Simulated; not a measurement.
## Run report: Si3C, single-point calculation (part 2 of 2)

Continued. System: Si3C (P-4m2, 4 atoms in the cell). Method: DFT, HSE06, plane waves, PAW, no spin polarisation; cutoff 420 eV, 4×4×2 k-mesh, Fermi–Dirac smearing of 0.02 eV. The structure was built on a prototype by a generator. The geometry comes from this level: r2SCAN.

Geometry of the input (Å; fractional positions):
```
3.4318  0.0000  0.0000
0.0000  3.4318  0.0000
0.0000  0.0000  5.0004
C  0.0000  0.0000  0.0000
Si 0.0000  0.5000  0.2032
Si 0.5000  0.5000  0.5000
Si 0.5000  0.0000  0.7968
```

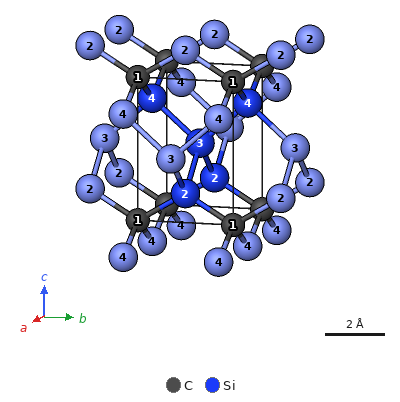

Fig. 1: The input geometry (ball-and-stick view of the cell of the calculation, seen slightly off an axis; neighbours outside the cell are drawn fainter; atoms are numbered from 1 in the order of the input).

```
hybrid outer 2: dexx = +3.429e-7 eV, tail = 1.41e-9 eV, Δε = 1.97e-3 eV (about 7.07e-5 eV left of the loop's levels), ΔF = 2.57e-3 eV/Å (tail 1.45e-4)
at 1 of the mixer's solves, all of them in the SCFs whose states led to this one, it left a direction of its history that read negative out of its fit and stepped the other way along it
hybrid SCF converged: 2 outer / 20 inner (+6 warm-up), last move |dexx| = 3.43e-7 eV, tail = 1.41e-9 eV
Stability not checked: this state was not tested for a lower state beside it, because the functional holds exact exchange (a hybrid, or Hartree-Fock), whose exchange loop this test does not read (fock_operator; see scf.lower_state_search)
Free energy (F): -2158.542411 eV
Frozen-core exchange: fock
Harris-Foulkes:  -2158.542411 eV  (|F-HF|=1.89e-10)
Internal energy: -2158.540461 eV  (E = F + TS)
E sigma→0 (E₀):  -2158.541436 eV
Entropy (-TS):   -0.001950 eV (-0.487 meV/atom)
Fermi energy:    8.324925 eV
--- Per-component energies (eV) ---
  E_band       = 19.638828
  E_kinetic    = 213.249579
  E_local      = -173.775470  (includes V_loc(G=0)·N_el)
  E_nonlocal   = 101.496740
  E_hartree    = 54.940650
  E_xc         = -175.046214
  E_vxc        = -163.871158  (∫ρ·V_xc dr)
  E_exx        = -25.889162  (= α·E_x^exact, valence–valence)
  E_paw        = -1652.506237  (= ΣΔE_a)
  E_vpaw       = -15.563719  (= ΣTr[D̂ρ^β])
  E_aug_tail   = 0.000025  (compensation charges beyond the density's cutoff)
  E_ewald      = -500.815807
  E_core_change = -0.194567  (= ΣΔE_core)
  E_smearing   = -0.001950  (= −TS)
  E_closure    = 0.000000  (closes the sum)
  Σ components = -2158.542411   (vs F -2158.542411, Δ=4.55e-13)
--- Forces (eV/Å), atoms counted from 1 ---
  atom   1  C     -0.00000000     0.00000000     0.00000000
  atom   2  Si     0.00000000     0.00000000    -0.12297595
  atom   3  Si    -0.00000000     0.00000000     0.00000000
  atom   4  Si     0.00000000    -0.00000000     0.12297595
  max |Σ_I F_I| component: 2.53e-16 eV/Å
--- Stress (GPa, compression-positive) ---
        0.396231       0.000000       0.000000
        0.000000       0.396231       0.000000
        0.000000       0.000000      -1.398156
  P = ⅓ Tr σ = -0.2019 GPa (-2.019 kbar)
--- Band table (eV; the first three rows and the last of 12) ---
  k-point 0: bands = ["-8.2076", "-2.6456", "-1.3843", "3.2910", "3.2910", "7.1960", "7.7567", "8.3265", "8.3265", "10.0061", "12.3447", "12.3447", "12.3522"]
  k-point 1: bands = ["-7.7080", "-5.0369", "2.5895", "3.5689", "3.5689", "4.0671", "7.1368", "7.1368", "9.2458", "10.2645", "12.4104", "12.5536", "14.5567"]
  k-point 2: bands = ["-7.5513", "-2.7468", "-0.9199", "1.4851", "3.7161", "4.9540", "5.5385", "8.1428", "9.2599", "12.2407", "13.0022", "13.0082", "13.1922"]
  k-point 11: bands = ["-4.8508", "-1.1368", "-1.1368", "-0.2500", "2.4310", "2.6499", "2.6499", "2.7438", "12.0675", "13.0793", "13.1414", "13.1414", "14.7217"]
```

**File rho_z.tsv**
```
# z_ang	rho[e/angstrom^3]
# format = dft-planar-average/11
# lattice	3.431810202	0.000000000	0.000000000
# lattice	0.000000000	3.431810202	0.000000000
# lattice	0.000000000	0.000000000	5.000433616
# sites	4
# site	6	0.000000000	0.000000000	0.000000000
# site	14	0.000000000	1.715905101	1.016080498
# site	14	1.715905101	1.715905101	2.500216808
# site	14	1.715905101	0.000000000	3.984353118
0.000000	4.132002e-1
0.138901	4.094981e-1
0.277802	3.945826e-1
0.416703	3.644901e-1
0.555604	3.236393e-1
0.694505	2.816738e-1
0.833406	2.470454e-1
0.972307	2.245091e-1
1.111207	2.154166e-1
1.250108	2.185712e-1
1.389009	2.302444e-1
1.527910	2.445229e-1
1.666811	2.549967e-1
1.805712	2.570558e-1
1.944613	2.497318e-1
2.083514	2.358799e-1
2.222415	2.205699e-1
2.361316	2.089648e-1
2.500217	2.046780e-1
2.639118	2.089648e-1
2.778019	2.205699e-1
2.916920	2.358799e-1
3.055821	2.497318e-1
3.194721	2.570558e-1
3.333622	2.549967e-1
3.472523	2.445229e-1
3.611424	2.302444e-1
3.750325	2.185712e-1
3.889226	2.154166e-1
4.028127	2.245091e-1
4.167028	2.470454e-1
4.305929	2.816738e-1
4.444830	3.236393e-1
4.583731	3.644901e-1
4.722632	3.945826e-1
4.861533	4.094981e-1
```

**File v_z.tsv**
```
# z_ang	v_es[eV]	v_tot[eV]
# format = dft-planar-average/11
# xc	hse06
# density_cutoff_ev	1680
# datasets	C=:simpson_from_first_knot:soft:fock:shift=0	Si=:simpson_from_first_knot:soft:fock:shift=0
# lattice	3.431810202	0.000000000	0.000000000
# lattice	0.000000000	3.431810202	0.000000000
# lattice	0.000000000	0.000000000	5.000433616
# sites	4
# site	6	0.000000000	0.000000000	0.000000000
# site	14	0.000000000	1.715905101	1.016080498
# site	14	1.715905101	1.715905101	2.500216808
# site	14	1.715905101	0.000000000	3.984353118
0.000000	6.840724e-1	-8.439650e0
0.138901	9.297951e-1	-8.167062e0
0.277802	1.337499e0	-7.648712e0
0.416703	1.481652e0	-7.386277e0
0.555604	1.284862e0	-7.545908e0
0.694505	7.201414e-1	-8.093685e0
0.833406	7.326926e-2	-8.691507e0
0.972307	-2.277665e-1	-8.923461e0
1.111207	-5.308437e-3	-8.598556e0
1.250108	7.549215e-1	-7.702973e0
1.389009	1.913997e0	-6.392806e0
1.527910	3.215706e0	-4.945768e0
1.666811	4.273900e0	-3.844853e0
1.805712	4.484755e0	-3.640596e0
1.944613	3.705957e0	-4.444892e0
2.083514	2.501261e0	-5.767808e0
2.222415	1.335917e0	-7.060824e0
2.361316	5.032680e-1	-7.971965e0
2.500217	2.028955e-1	-8.303740e0
2.639118	5.032680e-1	-7.971965e0
2.778019	1.335917e0	-7.060824e0
2.916920	2.501261e0	-5.767808e0
3.055821	3.705957e0	-4.444892e0
3.194721	4.484755e0	-3.640596e0
3.333622	4.273900e0	-3.844853e0
3.472523	3.215706e0	-4.945768e0
3.611424	1.913997e0	-6.392806e0
3.750325	7.549215e-1	-7.702973e0
3.889226	-5.308437e-3	-8.598556e0
4.028127	-2.277665e-1	-8.923461e0
4.167028	7.326926e-2	-8.691507e0
4.305929	7.201414e-1	-8.093685e0
4.444830	1.284862e0	-7.545908e0
4.583731	1.481652e0	-7.386277e0
4.722632	1.337499e0	-7.648712e0
4.861533	9.297951e-1	-8.167062e0
```

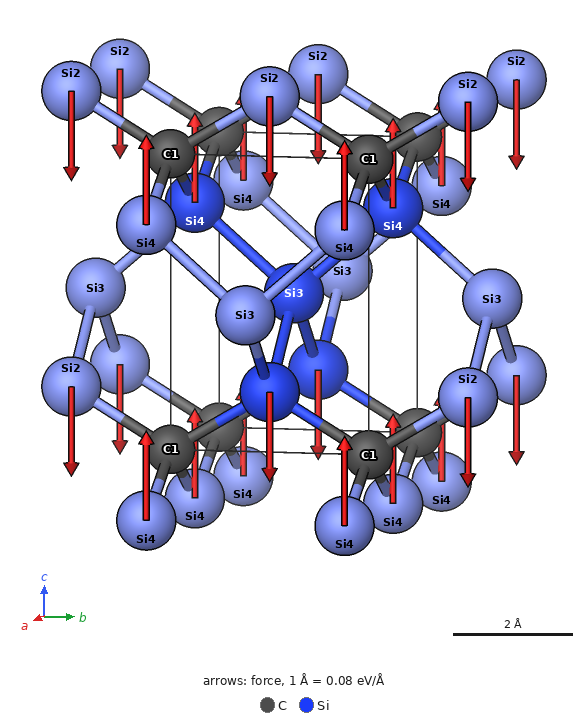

Fig. 2: Forces on the atoms as red arrows (ball-and-stick view of the cell of the calculation, seen slightly off an axis; neighbours outside the cell are drawn fainter; atoms are numbered from 1 in the order of the input). The largest act on Si2, Si4 (0.12 eV/Å). 

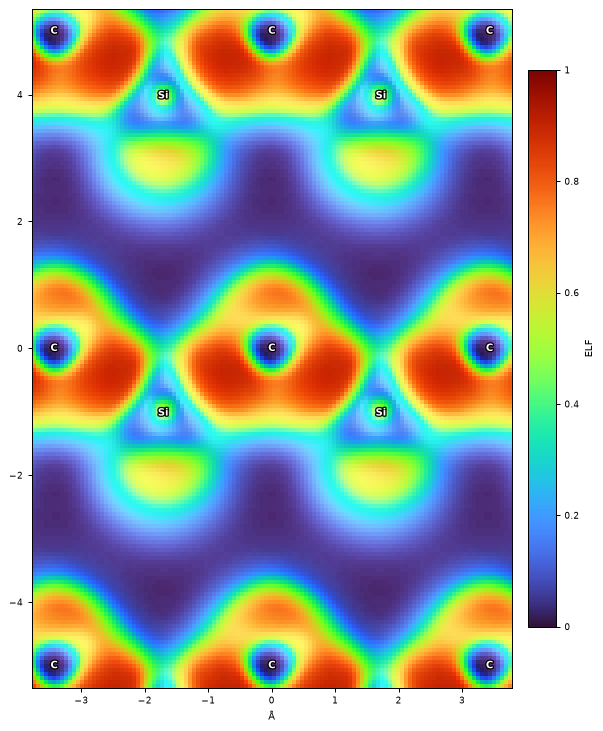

Fig. 3: Electron localisation function on the (010) plane of the conventional cell. Atoms in the plane: C and Si. Si–C (1.99 Å): the ELF peaks at about 0.95 between the atoms (localised, shared-pair bonding). The plotted fields are those of the smooth pseudo-waves, so they aren't physical inside the PAW spheres.

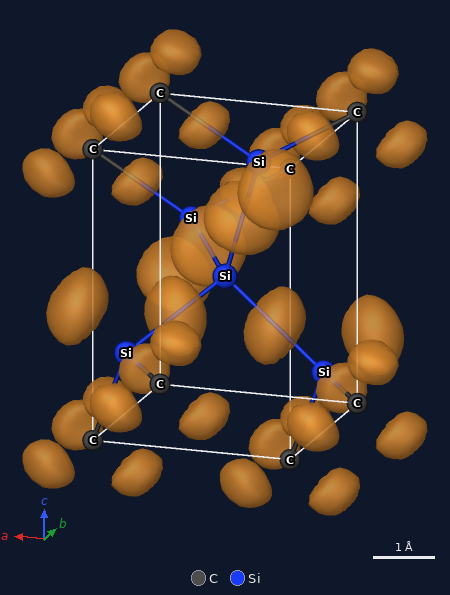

Fig. 4: Isosurface of the ELF at 0.85 (orange), seen at an oblique angle. Core shells and regions of very low density are left out. Sticks mark near contacts. The outline is the cell set on symmetry axes. The ELF exceeds this value in four regions between bonded C–Si atoms (shared pairs) and four regions between bonded Si–Si atoms (shared pairs), counted in one cell of 4 atoms. Profiles from the grid: Si–C (1.99 Å): the ELF peaks at about 0.95 between the atoms, as expected for localised, shared-pair bonding.

**Results in brief**

| quantity | value |
| --- | --- |
| outcome | converged |
| space group (tolerance 0.01 Å) | P-4m2 (115) |
| electrons treated | 16 |
| free energy | −2158.5424 eV |
| Fermi energy | 8.325 eV |
| band gap | none (metallic) |
| pressure | −0.20 GPa |
| largest force (length of the vector) | 0.123 eV/Å |
| wall time | 10 s (CPU time 33 s) |
| peak memory | 0.62 GiB |

**Notes**

The program warns: the exchange loop's threshold is looser than advised for the stress; the SCF threshold is looser than advised for the printed stress. The k-point mesh may be coarse for a cell of this size, so the results may not be converged.
